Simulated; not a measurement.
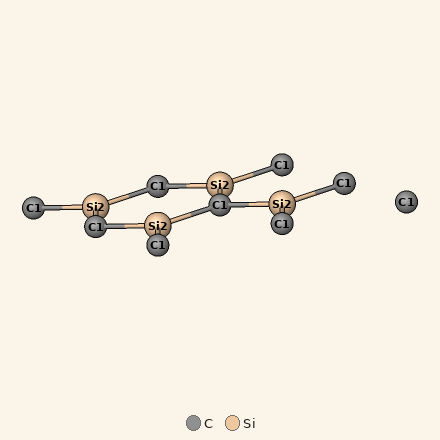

The system is N on a two-dimensional sheet of SiC of the honeycomb type (2 atoms of substrate and one adsorbate in a 1 × 1 cell); the picture shows it without the atoms that are moved over the map. N is moved over the surface cell; relaxed at each place: the height of the adsorbate's atoms; substrate rigid; the origin of the map has the adsorbate above C1. Places are given modulo a cell vector. The map is drawn in real space over the plane of the surface. The scan uses a 6 × 6 grid; 10 points were computed and 26 follow by symmetry. Energies: eV, counted from the lowest grid point. Energies and slopes of some neighbouring points disagree (a jump in structure or state, or too coarse a mesh). The magnetic moment jumps between some neighbouring points. With one adsorbate in each 1 × 1 cell, its nearest image is 3.1 Å away, so neighbouring adsorbates interact. Computed with an electronic-structure code, DFT PBE+D3(BJ), scalar-relativistic, plane waves, PAW. Settings: cutoff 420 eV, k-mesh 9×9×1, gaussian smearing 0.05 eV, spin-polarised.

Range: position of N3 along the first surface vector from 0.000 to 0.833; position of N3 along the second surface vector from 0.000 to 0.833.

Q: Predict the map.

A: The lowest grid point is at (0/6, 1/6) of the cell vectors [nearest 1 C at 1.44 Å]. The same energy is found at (0/6, 5/6) of the cell vectors [nearest 1 C at 1.44 Å]. The highest grid point, a sixfold hollow (C–C–C–Si–Si–Si), (4/6, 2/6) of the cell vectors, lies 2.24 eV above the lowest. At the lowest point the adsorbate has 1 C at 1.44 Å as nearest neighbours, at the highest 3 C at 2.22 Å and 3 Si at 2.22 Å. Its relaxed height above the top atom is 1.34 Å at the lowest and 1.32 Å at the highest point.

```csv
"second ↓, first →",0/6,1/6,2/6,3/6,4/6,5/6
5/6,0.00,0.09,1.08,1.08,0.09,0.00
4/6,0.32,1.08,1.39,1.08,0.32,0.05
3/6,1.35,1.08,1.08,1.35,1.21,1.21
2/6,0.32,0.09,0.32,1.21,2.24,1.21
1/6,0.00,0.00,0.05,1.21,1.21,0.05
0/6,0.64,0.00,0.32,1.35,0.32,0.00
```

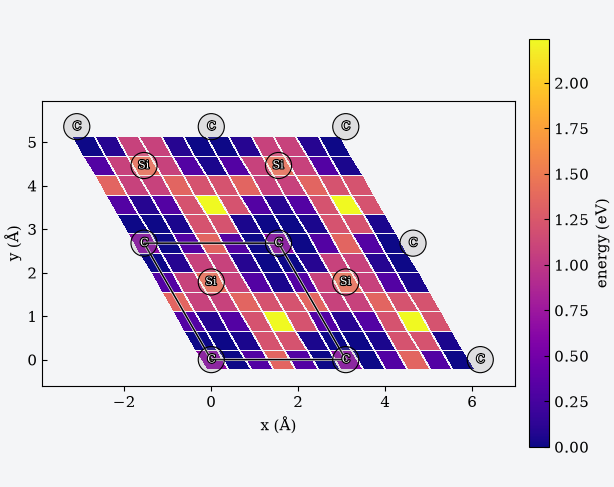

In the figure: one coloured cell a grid point, labelled circles for the atoms of the top layer, the outline of one cell of the 2 × 2 shown.

The whole map (10 points run) took 7 min on 1 thread of Intel(R) Xeon(R) 6975P-C (Granite Rapids), with other jobs on the host.
